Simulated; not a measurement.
## Electronic structure of TmP in real space

```
Tm P
1.0
     5.34264    0.00000    0.00000
     0.00000    5.34264    0.00000
     0.00000    0.00000    5.34264
Tm P
4 4
Direct
  0.50000 0.00000 0.00000
  0.00000 0.50000 0.00000
  0.00000 0.00000 0.50000
  0.50000 0.50000 0.50000
  0.00000 0.00000 0.00000
  0.50000 0.50000 0.00000
  0.50000 0.00000 0.50000
  0.00000 0.50000 0.50000
```

Space group Fm-3m; a generated structure, not necessarily the stable one; changed on purpose from its base cell (volume × 0.88); computed pressure about 14 GPa in this cell; computed without spin polarisation; no Hubbard U on the f states and no spin–orbit coupling.

Method: DFT PBE, scalar-relativistic, plane waves, PAW; 4f electrons in the core of a trivalent norm-conserving potential.

Core electrons are replaced by pseudopotentials, and the valence fields are smoothed inside the atomic spheres.

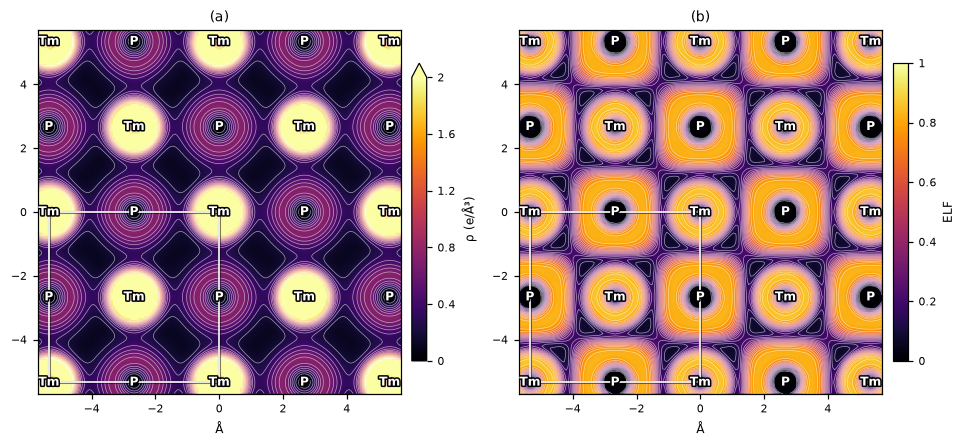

Figure 1. (a) valence electron density; (b) electron localisation function on the (100) plane of the conventional cell.

What does the map show?

The section cuts through Tm and P sites. Tm–P (2.67 Å): the density is about 0.33 e/Å³ at the midpoint; the ELF peaks at about 0.85 in the valence shell of P, 0.9 Å from its nucleus, and is about 0.30 at the midpoint. Between the atoms the lowest density in this plane is 0.11 e/Å³. The features right at Tm lie inside the core regions, where the map follows smoothed inner orbitals and isn't to be read closely.

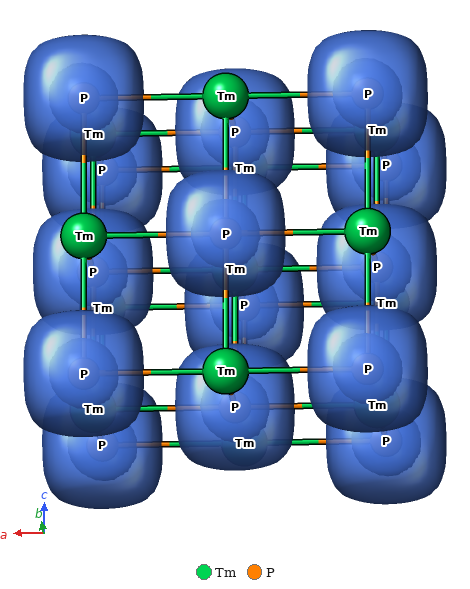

Figure 2. Isosurface of the electron localisation function at 0.7 (blue), seen at an oblique angle. Only the valence region is drawn (cores and ρ < 0.01 e/Å³ removed). Sticks mark near contacts.

Describe the localisation domains.

At this value the surface marks out four regions wrapped around P (the valence shell of each), counted in one cell of 8 atoms. Regions shared between cells count once.

Does the calculation give a band gap?

It is metallic or semimetallic at this level of theory: no gap opens.

Timing: the PBE single point behind this (2 atoms in its input) took 3.4 s of wall time on one thread of Intel Xeon Gold 6455B (Sapphire Rapids), with a peak memory of 0.4 GiB. Command: `dft run input.yaml --threads 1 --pin off --max-ram 2816MiB --backend cpu --events-out ev --progress --plain --runs-dir out`. The host was shared with other jobs. The program was a development build.
